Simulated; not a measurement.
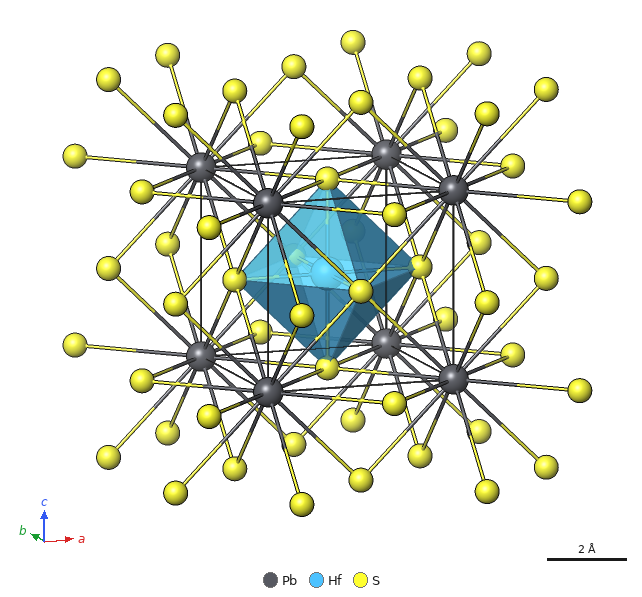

Polyhedral drawing of the structure, looking slightly off an axis. The frame is the conventional unit cell; atoms at its boundary are shown with their periodic copies. Some neighbours outside the box are added.

HfPbS3, space group P4/mmm (No. 123), a = 5.023 Å, b = 5.023 Å, c = 4.906 Å, α = 90.00°, β = 90.00°, γ = 90.00°. Starting structure: a structure type filled with these elements by a generator (whether the compound takes this form wasn't checked). The cell was then strained or its atoms displaced on purpose. An electronic-structure calculation with the program was run on it.

This one geometry was computed with an electronic-structure code (DFT, plane waves, PAW) at three levels of theory: HSE06, PBE and r2SCAN. It was relaxed with r2SCAN and then strained.

> How does the band gap change with the level of theory?

PBE: a gap of 0.64 eV, indirect; r2SCAN: a gap of 0.93 eV, indirect; HSE06: a gap of 1.29 eV, indirect.

> Collect the results in a table.

| level | cutoff (eV) | k-mesh of the run's cell | gap (eV) | pressure (GPa) |
| --- | --- | --- | --- | --- |
| HSE06 | 420 | 4×4×4 | 1.29 | -1.7 |
| PBE | 420 | 6×6×6 | 0.64 | -0.6 |
| r2SCAN | 500 | 6×6×6 | 0.93 | -1.6 |

Gaps are taken on the k-mesh or band path of each run.

Wall-clock times with 5 atoms in the input: PBE single point, 8.2 s; r2SCAN single point, 21 s; HSE06 single point, 2.9 min. They ran on 2 threads (processor not recorded). Each time covers all that its run computed. The program was a development build.
